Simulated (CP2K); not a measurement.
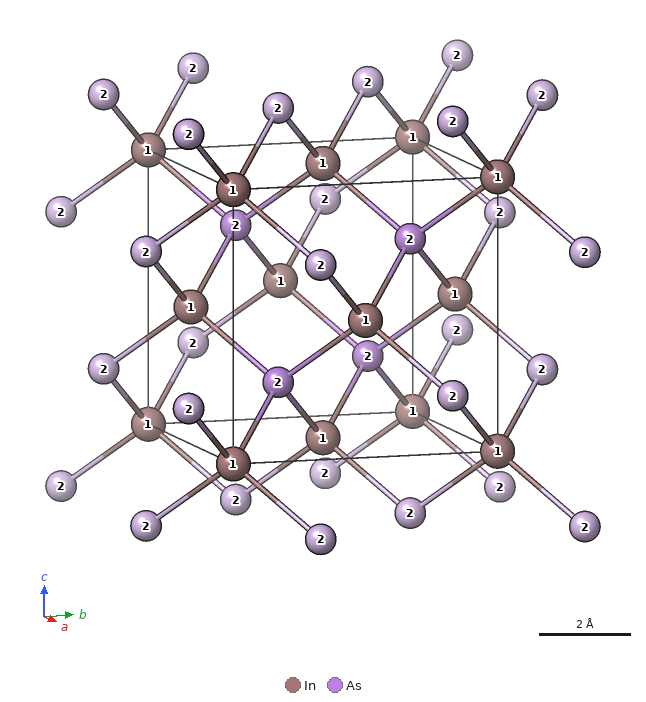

*The starting structure (ball-and-stick view of the cell 4 times as large as that of the calculation, set on its symmetry axes, seen slightly off an axis; neighbours outside the cell are drawn fainter; atoms are numbered from 1 in the order of the input).*

Near neighbours in the crystal (not all of them lie inside the picture): In has 4 As at 2.65 Å; As has 4 In at 2.65 Å.

**Geometry relaxation of InAs (part 1 of 3)**

The run: geometry relaxation of InAs (2 atoms in the cell). Method and program: DFT, PBE, Gaussian and plane waves, basis DZVP-MOLOPT-SR-GTH, GTH potentials (CP2K 2026.2).

The structure was built on a prototype by a generator. The geometry comes from this level: r2SCAN.

### Input
```
&GLOBAL
 PROJECT run
 RUN_TYPE CELL_OPT
 PRINT_LEVEL LOW
&END GLOBAL
&MOTION
 &CELL_OPT
  OPTIMIZER BFGS
  KEEP_SPACE_GROUP T
  KEEP_SYMMETRY F
  EXTERNAL_PRESSURE [bar] 0.0
  PRESSURE_TOLERANCE [bar] 300
  MAX_FORCE 3e-4
  MAX_ITER 30
 &END CELL_OPT
 &PRINT
  &CELL
  &END CELL
  &FORCES
  &END FORCES
  &STRESS
  &END STRESS
 &END PRINT
&END MOTION
&FORCE_EVAL
 METHOD QS
 STRESS_TENSOR ANALYTICAL
 &DFT
  BASIS_SET_FILE_NAME BASIS_MOLOPT
  POTENTIAL_FILE_NAME GTH_POTENTIALS
  &QS
   EXTRAPOLATION USE_GUESS
  &END QS
  &MGRID
   CUTOFF 280
   REL_CUTOFF 50
  &END MGRID
  &XC
   &XC_FUNCTIONAL PBE
   &END XC_FUNCTIONAL
  &END XC
  &KPOINTS
   SCHEME MONKHORST-PACK 5 5 5
   SYMMETRY F
   FULL_GRID F
  &END KPOINTS
  &SCF
   ADDED_MOS 8
   EPS_SCF 1e-6
   MAX_SCF 80
   &DIAGONALIZATION
   &END DIAGONALIZATION
   &MIXING
    METHOD BROYDEN_MIXING
    ALPHA 0.3
   &END MIXING
   &SMEAR
    METHOD FERMI_DIRAC
    ELECTRONIC_TEMPERATURE [K] 232
   &END SMEAR
   &PRINT
    &ITERATION_INFO
    &END ITERATION_INFO
   &END PRINT
  &END SCF
 &END DFT
 &SUBSYS
  &CELL
   A 4.31984327 0.00000000 0.00000000
   B 2.15992164 3.74109401 0.00000000
   C 2.15992164 1.24703134 3.52713726
  &END CELL
  &COORD
   SCALED
   In -0.00000000 0.00000000 0.00000000
   As 0.25000000 0.25000000 0.25000000
  &END COORD
  &KIND In
   BASIS_SET DZVP-MOLOPT-SR-GTH
   POTENTIAL GTH-PBE
  &END KIND
  &KIND As
   BASIS_SET DZVP-MOLOPT-SR-GTH
   POTENTIAL GTH-PBE
  &END KIND
 &END SUBSYS
 &PRINT
  &STRESS_TENSOR
  &END STRESS_TENSOR
  &FORCES
  &END FORCES
 &END PRINT
&END FORCE_EVAL
```

Hardware: 2 threads of Arm Neoverse V1, 24 GiB of memory available, shared host.

Command:
```bash
cp2k.psmp -i run.inp
```

### Log
```
gzo0rm

 CP2K| version string:                                       CP2K version 2026.2
 CP2K|            -lib tblite libvori libbqb
 CP2K| Input file name                                                   run.inp

 GLOBAL| Force Environment number                                              1
 GLOBAL| Cholesky decomposition library                                ScaLAPACK
 GLOBAL| Direct generalized diagonalization requested                          F
 GLOBAL| Matrix multiplication library                                 ScaLAPACK

 GENERATE|  Preliminary Number of Bonds generated:                             0
 GENERATE|  Achieved consistency in connectivity generation.

 *******************************************************************************
 *******************************************************************************
 **                                                                           **
 **     #####                         ##              ##                      **
 **    ##   ##            ##          ##              ##                      **
 **   ##     ##                       ##            ######                    **
 **   ##     ##  ##   ##  ##   #####  ##  ##   ####   ##    #####    #####    **
 **   ##     ##  ##   ##  ##  ##      ## ##   ##      ##   ##   ##  ##   ##   **
 **   ##  ## ##  ##   ##  ##  ##      ####     ###    ##   ######   ######    **
 **    ##  ###   ##   ##  ##  ##      ## ##      ##   ##   ##       ##        **
 **     #######   #####   ##   #####  ##  ##  ####    ##    #####   ##        **
 **           ##                                                    ##        **
 **                                                                           **
 **                                                ... make the atoms dance   **
 **                                                                           **
 **                      J. Chem. Phys. 152, 194103 (2020)                    **
 **                                                                           **
 *******************************************************************************

 TOTAL NUMBERS AND MAXIMUM NUMBERS

  Total number of            - Atomic kinds:                                   2
                             - Atoms:                                          2
                             - Shell sets:                                     2
                             - Shells:                                        12
                             - Primitive Cartesian functions:                 10
                             - Cartesian basis functions:                     44
                             - Spherical basis functions:                     38

  Maximum angular momentum of- Orbital basis functions:                        3
                             - Local part of the GTH pseudopotential:          0
                             - Non-local part of the GTH pseudopotential:      4

 SCF PARAMETERS         Density guess:                                    ATOMIC
                        --------------------------------------------------------
                        max_scf:                                              80
                        max_scf_history:                                       0
                        max_diis:                                              4
                        --------------------------------------------------------
                        eps_scf:                                        1.00E-06
                        eps_scf_history:                                0.00E+00
                        eps_diis:                                       1.00E-01
                        eps_eigval:                                     1.00E-05
                        --------------------------------------------------------
                        level_shift [a.u.]:                             0.000000
                        added MOs                                         8    0
                        --------------------------------------------------------
                        Mixing method:                            BROYDEN_MIXING
                                                charge density mixing in g-space
                        --------------------------------------------------------
                        Smear method:                                FERMI_DIRAC
                        Electronic temperature [K]:                        232.0
                        Electronic temperature [a.u.]:                  7.35E-04
                        Accuracy threshold:                             1.00E-10
                        --------------------------------------------------------
                        No outer SCF

 CELL_OPT| Pressure tolerance [bar]:                                       300.0
 CELL_OPT| Keep volume of cell:                                               NO
 CELL_OPT| Keep angles between the cell vectors:                              NO
 CELL_OPT| Keep cell symmetry:                                                NO
 CELL_OPT| Constraint:                                                      NONE

 BFGS| Use rational function optimization for step estimation:                NO
 BFGS| Use model Hessian for initial guess:                                   NO
 BFGS| Restart Hessian:                                                       NO
 BFGS| Trust radius:                                                       0.472

 -------------------------------------------------------------------------------
 ----                   SPACE GROUP SYMMETRY INFORMATION                    ----
 -------------------------------------------------------------------------------
 SPGR| SPACE GROUP NUMBER:                                                   216
 SPGR| INTERNATIONAL SYMBOL:                                               F-43m
 SPGR| POINT GROUP SYMBOL:                                                  -43m
 SPGR| SCHOENFLIES SYMBOL:                                                  Td^2
 SPGR| NUMBER OF SYMMETRY OPERATIONS:                                         24
 SPGR| NUMBER OF UNIQUE ROTATIONS:                                            24
 SPGR| NUMBER OF REDUCED SYMMETRY OPERATIONS:                                 24
 SPGR| NUMBER OF PARTICLES AND SYMMETRIZED PARTICLES:                  2       2
 SPGR| NUMBER OF ATOMS AND SYMMETRIZED ATOMS:                          2       2
 SPGR| NUMBER OF SHELLS AND SYMMETRIZED SHELLS:                        0       0

 *******************************************************************************
 ***                     STARTING   CELL   OPTIMIZATION                      ***
 ***                                   BFGS                                  ***
 *******************************************************************************

 CELL| Volume [angstrom^3]:                                            57.001853
 CELL| Vector a [angstrom]:       4.320     0.000     0.000   |a| =     4.319843
 CELL| Vector b [angstrom]:       2.160     3.741     0.000   |b| =     4.319843
 CELL| Vector c [angstrom]:       2.160     1.247     3.527   |c| =     4.319843
 CELL| Angle (b,c), alpha [degree]:                                    60.000000
 CELL| Angle (a,c), beta  [degree]:                                    60.000000
 CELL| Angle (a,b), gamma [degree]:                                    60.000000
 CELL| Numerically orthorhombic:                                              NO
 CELL| Periodicity                                                           XYZ

 Extrapolation method: initial_guess

 Number of electrons:                                                         18
 Number of occupied orbitals:                                                  9
 Number of molecular orbitals:                                                17

 Number of orbital functions:                                                 38
 Number of independent orbital functions:                                     38

 SCF WAVEFUNCTION OPTIMIZATION

  ------------------------------------------------------------------------------
     1 NoMix/Diag. 0.30E+00    0.6     1.16293191       -62.7099138500 -6.27E+01
     2 Broy./Diag. 0.30E+00    0.9     0.10062206       -62.6795104997  3.04E-02
     3 Broy./Diag. 0.30E+00    0.9     0.09608571       -62.6443127790  3.52E-02
     4 Broy./Diag. 0.30E+00    0.9     0.01353683       -62.6370044126  7.31E-03
     5 Broy./Diag. 0.30E+00    0.9     0.00139961       -62.6490801525 -1.21E-02
     6 Broy./Diag. 0.30E+00    0.9     0.00080867       -62.6436071460  5.47E-03
     7 Broy./Diag. 0.30E+00    0.9     0.00033822       -62.6414100408  2.20E-03
     8 Broy./Diag. 0.30E+00    0.9     0.00020615       -62.6420905410 -6.81E-04
     9 Broy./Diag. 0.30E+00    0.9     0.00000196       -62.6423696803 -2.79E-04
    10 Broy./Diag. 0.30E+00    0.9     0.00000117       -62.6423735295 -3.85E-06
    11 Broy./Diag. 0.30E+00    0.9     0.00000259       -62.6423742180 -6.88E-07
    12 Broy./Diag. 0.30E+00    0.9     0.00000068       -62.6423753376 -1.12E-06

  *** SCF run converged in    12 steps ***

  Electronic density on regular grids:        -17.9999999975        0.0000000025
  Core density on regular grids:               17.9999999974       -0.0000000026
  Total charge density on r-space grids:       -0.0000000000
  Total charge density g-space grids:          -0.0000000000

  Overlap energy of the core charge distribution:               0.00000000086627
  Self energy of the core charge distribution:               -103.51323037769340
  Core Hamiltonian energy:                                     31.21174762061425
  Hartree energy:                                              18.69651355715022
  Exchange-correlation energy:                                 -9.03738369145406
  Electronic entropic energy:                                  -0.00002244709353
  Fermi energy:                                                 0.15402748866109

  Total energy:                                               -62.64237533761025
  Total energy (extrapolated to T->0):                        -62.64236411406348

 ENERGY| Total FORCE_EVAL ( QS ) energy [hartree]            -62.642374440780166

 FORCES| Atomic forces [hartree/bohr]
 FORCES|   Atom     x               y               z               |f|
 FORCES|      1 -1.04081236E-07 -6.06262259E-08 -3.00223436E-08   1.24136151E-07
 FORCES|      2  1.35207168E-07  7.85969298E-08  4.27289027E-08   1.62124072E-07
 FORCES| Sum     3.11259315E-08  1.79707039E-08  1.27065591E-08
 FORCES| Total atomic force                                       3.81212074E-08

 STRESS| Analytical stress tensor [bar]
 STRESS|                        x                   y                   z
 STRESS|      x        2.87495826591E+04   1.52471976934E+00   1.07813969155E+00
 STRESS|      y        1.52471976934E+00   2.87478201569E+04   6.25201732644E-01
 STRESS|      z        1.07813969155E+00   6.25201732644E-01   2.87473689231E+04
 STRESS| 1/3 Trace                                             2.87482572463E+04
 STRESS| Determinant                                           2.37593505017E+13

 STRESS| Eigenvectors and eigenvalues of the analytical stress tensor [bar]
 STRESS|                        1                   2                   3
 STRESS| Eigenvalues   2.87469287583E+04   2.87469408807E+04   2.87509021000E+04
 STRESS|      x          -0.175589120642     -0.549694191654      0.816703591503
 STRESS|      y          -0.346065478837      0.811111026231      0.471526868252
 STRESS|      z           0.921632868918      0.199837931306      0.332652455487

 SPGR STRESS| Symmetrized stress tensor [GPa]
 SPGR STRESS|                        x                   y                   z
 SPGR STRESS|      x        2.87482572581E+00   3.84222583334E-09   2.71686393186E-09
 SPGR STRESS|      y        3.84222583230E-09   2.87482572245E+00   2.71686406469E-09
 SPGR STRESS|      z        2.71686389198E-09   2.71686405639E-09   2.87482572565E+00
 SPGR STRESS| 1/3 Trace                                             2.87482572463E+00
 SPGR STRESS| Determinant                                           2.37593506525E+01

 SPGR STRESS| Eigenvectors and eigenvalues of the symmetrized stress tensor [GPa]
 SPGR STRESS|                        1                   2                   3
 SPGR STRESS| Eigenvalues   2.87482571979E+00   2.87482572312E+00   2.87482573099E+00
 SPGR STRESS|      x          -0.468665113391     -0.588257342133      0.659019203755
 SPGR STRESS|      y           0.864143001739     -0.150473594550      0.480223458287
 SPGR STRESS|      z          -0.183329986735      0.794550814467      0.578860189678

 OPT| **************************************************************************
 OPT| Step number                                                              0
 OPT| Optimization method                                                   BFGS
 OPT| Total energy [hartree]                                      -62.6423744408
 OPT| Internal pressure [bar]                                   28748.2572463430
 OPT| Used time [s]                                                       13.077
 OPT| **************************************************************************
 OPT| Estimated peak process memory [MiB]                                    239

 --------------------------
 OPTIMIZATION STEP:      1
 --------------------------

 CELL| Volume [angstrom^3]:                                            57.125186
 CELL| Vector a [angstrom]:       4.322     0.000     0.000   |a| =     4.322280
 CELL| Vector b [angstrom]:       2.160     3.744     0.000   |b| =     4.322280
 CELL| Vector c [angstrom]:       2.160     1.247     3.530   |c| =     4.322280
 CELL| Angle (b,c), alpha [degree]:                                    60.024861
 CELL| Angle (a,c), beta  [degree]:                                    60.018648
 CELL| Angle (a,b), gamma [degree]:                                    60.018648
 CELL| Numerically orthorhombic:                                              NO
 CELL| Periodicity                                                           XYZ

 Extrapolation method: initial_guess

 Number of electrons:                                                         18
 Number of occupied orbitals:                                                  9
 Number of molecular orbitals:                                                17

 Number of orbital functions:                                                 38
 Number of independent orbital functions:                                     38

 SCF WAVEFUNCTION OPTIMIZATION

  ------------------------------------------------------------------------------
     1 Broy./Diag. 0.30E+00    0.6     1.16108686       -62.7088967285 -6.27E+01
     2 Broy./Diag. 0.30E+00    0.9     0.10027984       -62.6794611868  2.94E-02
     3 Broy./Diag. 0.30E+00    0.9     0.09613948       -62.6444396488  3.50E-02
     4 Broy./Diag. 0.30E+00    0.9     0.01364931       -62.6371397110  7.30E-03
     5 Broy./Diag. 0.30E+00    0.9     0.00125925       -62.6491375829 -1.20E-02
     6 Broy./Diag. 0.30E+00    0.9     0.00080883       -62.6436736352  5.46E-03
     7 Broy./Diag. 0.30E+00    0.9     0.00033882       -62.6414814909  2.19E-03
     8 Broy./Diag. 0.30E+00    0.9     0.00020983       -62.6421657882 -6.84E-04
     9 Broy./Diag. 0.30E+00    0.9     0.00000343       -62.6424500031 -2.84E-04
    10 Broy./Diag. 0.30E+00    0.9     0.00000100       -62.6424528684 -2.87E-06
    11 Broy./Diag. 0.30E+00    0.9     0.00000292       -62.6424535209 -6.53E-07
    12 Broy./Diag. 0.30E+00    0.9     0.00000043       -62.6424546888 -1.17E-06

  *** SCF run converged in    12 steps ***
```

The PBE relaxation behind this (2 atoms in its input) took 73 s (wall time) on 2 threads of Arm Neoverse V1. The machine was shared with other jobs, which can slow a run.
